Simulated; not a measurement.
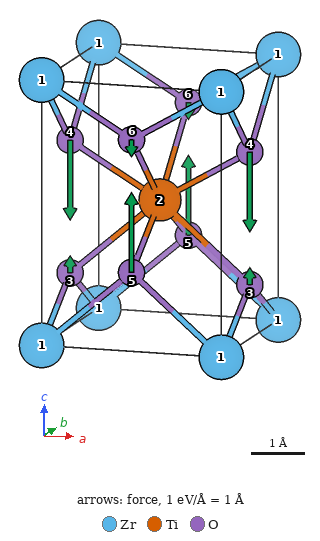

Starting geometry of a crystal of ZrTiO4 (a generated structure, set up in P-4m2) (coarse preliminary run) with the computed forces as green arrows. The picture is a ball-and-stick view of the cell of the calculation, seen slightly off an axis.

Theory: DFT PBE, scalar-relativistic, plane waves, PAW. Settings: plane-wave cutoff 420 eV; k-point mesh 6 × 6 × 4; occupations gaussian; smearing width 0.1 eV; collinear spin; cell and atoms relaxed; force threshold 0.04 eV/Å; at most 70 steps.

Is this structure relaxed? If not, where do the atoms go?

Answer. It isn't relaxed: the largest force vector, on O atoms, is 1.59 eV/Å. The final displacements follow the starting forces only in part (cosine between the two patterns 0.83). The energy falls by 75.4 meV per atom in 6 accepted moves (7 points after the start). Largest force component: 1.6 eV/Å at the start, 0.0042 eV/Å at the end. The pressure goes from −12.56 to −0.18 GPa. At 1 point the geometry stayed and the basis and grid were re-selected for the new cell (energy shift of 1.1 meV per atom at most each time). The largest moves relative to the cell, 0.20 Å, are those of O4 and O5. O4 goes along −c. Ti and Zr stay in place. The drawn cell changes as follows: a = b 3.605 → 3.515 Å (−2.5 %), c 5.189 → 5.278 Å (+1.7 %); the volume changes by −3.3 %. Near-neighbour distances that change, for instance: Ti2–O4 2.088 → 1.960 Å, Zr1–O4 2.371 → 2.495 Å, Zr1–O3 2.088 → 2.018 Å, Ti2–O3 2.371 → 2.409 Å. Bond angles that change, for instance: Zr1–O4–Zr1 98.9° → 89.5°, Ti2–O4–Ti2 119.4° → 127.5°, Ti2–O3–Ti2 98.9° → 93.7°. The space group stays P-4m2 (No. 115). The program noted that the starting moments weren't kept. Cost: 2.3 min on 1 thread of Intel(R) Xeon(R) Platinum 8259CL CPU @ 2.50GHz (Skylake/Cascade Lake), with other jobs on the host, peak memory 0.45 GiB.
